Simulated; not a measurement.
System: Ru.

The calculation's input:

```
crystal:
  lattice:
    - [-3.1150859713, 2.6920233312, 1.3674379324]
    - [2.6920233312, -3.1150859713, 1.3674379324]
    - [2.3409072207, 2.3409072207, -2.1422779326]
  atoms:
    - { symbol: Ru, position: [0.9806518694, 0.0193481306, 0.0], spin: 1.0 }
    - { symbol: Ru, position: [0.7693481306, 0.2306518694, 0.5], spin: 1.0 }
hamiltonian:
  xc: pbe
  pseudopotentials:
    kind: paw
    paw:
      Ru: "pseudopotentials/Ru.paw"
basis:
  ecutwfc: 420
  fft_grid_basis: typed
kpoints:
  mp_grid: { grid: [19, 19, 13], shift: [0, 0, 0] }
magnetization:
  spin_polarized: true
scf:
  occupations: { method: fermi_dirac, width: 0.05 }
  lower_state_search: "off"
output:
  stress: true
  write_density: true
  write_potential: true
  elf: true
  volumetric_format: npy
```

Launched as:

```sh
dft run input.yaml --threads 2 --pin off --max-ram 6144MiB --backend cpu --events-out ev --progress --plain --runs-dir out
```

Below, planes, directions and counts refer to the conventional cell (a = 2.80 Å, b = 8.21 Å, c = 2.78 Å, α = 90.00°, β = 89.98°, γ = 90.00°).

Space group Cmcm (the run itself found C2/c); set up as Ru, beta-Sn type; a generated structure, not necessarily the stable one; changed on purpose from its base cell (volume × 1.08); computed pressure about −18 GPa in this cell; the program warned that a starting moment wasn't kept; spin-polarised, but the moments vanished.

Level of theory: DFT, PBE, plane waves (420 eV) with PAW, scalar-relativistic.

What will maps of the valence pseudo-density and electron localisation function show?

Ru–Ru (2.78 Å): the density is about 0.35 e/Å³ at the midpoint; the ELF is about 0.30 at the midpoint (no localised pair shows between them).
Ru–Ru (2.78 Å): ρ at the midpoint is about 0.35 e/Å³; the ELF is about 0.30 at the midpoint (no localised pair shows between them).

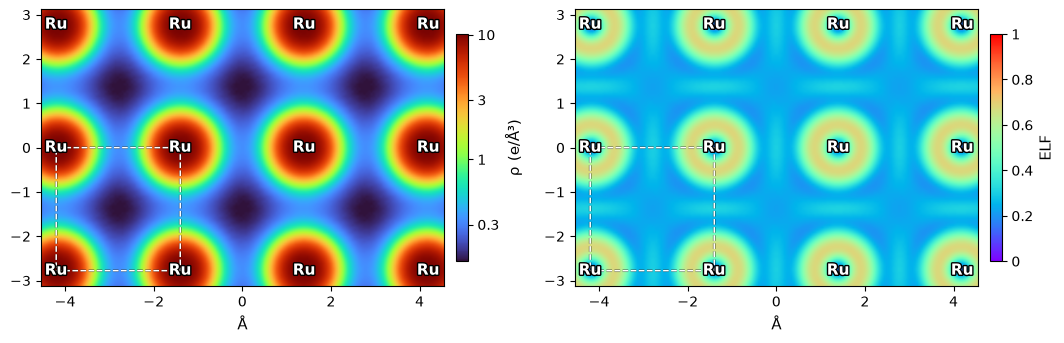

Computed valence pseudo-density and electron localisation function on the (010) plane of the conventional cell, in this order. 

Core electrons are frozen (PAW), and the valence fields are smoothed inside the atomic spheres.

The PBE equation of state behind this (2 atoms in its input) took 71 s (wall time) on 2 threads of Intel Xeon Platinum 8488C (Sapphire Rapids), with a peak memory of 1.3 GiB. The host was shared, and the program was a development build.
